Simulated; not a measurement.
Consider YbAg.

```cif
data_structure
_symmetry_space_group_name_H-M 'P 1'
_symmetry_Int_Tables_number 1
_cell_length_a 3.5827
_cell_length_b 3.5827
_cell_length_c 3.5827
_cell_angle_alpha 90.000
_cell_angle_beta 90.000
_cell_angle_gamma 90.000
_cell_volume 45.98
loop_
_atom_site_label
_atom_site_type_symbol
_atom_site_fract_x
_atom_site_fract_y
_atom_site_fract_z
_atom_site_occupancy
Yb1 Yb 0.00000 0.00000 0.00000 1
Ag1 Ag 0.50000 0.50000 0.50000 1
```

Space group Pm-3m; a generated structure, not necessarily the stable one; built by placing these elements on a known structure type; computed without spin polarisation; no Hubbard U on the f states and no spin–orbit coupling.

All numbers below come from DFT PBEsol, scalar-relativistic, plane waves, PAW.

What can the converged valence pseudo-density and electron localisation function tell about the bonding?

Yb–Ag (3.10 Å): ρ at the midpoint is about 0.16 e/Å³; the ELF is about 0.15 at the midpoint: no shared electron pair shows on this line.

Does the calculation give a band gap?

It has no gap at the Fermi level at this level of theory.

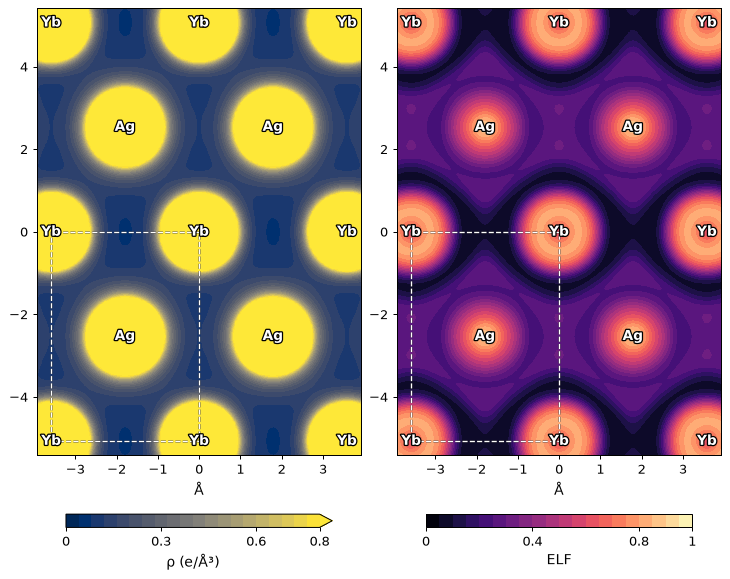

Computed valence pseudo-density and electron localisation function on the (101) plane of the conventional cell, in this order. 

Core electrons are frozen (PAW), and the valence fields are smoothed inside the atomic spheres.

The PBEsol cell relaxation behind this (2 atoms in its input) needed 1.4 s on 8 threads of Arm Neoverse V1, with a peak memory of 0.42 GiB. The command was `dft run input.yaml --threads 8 --pin off --max-ram 14336MiB --backend cpu --events-out ev --progress --plain --runs-dir out`. The host was shared, so the time is rough. The program was a development build.
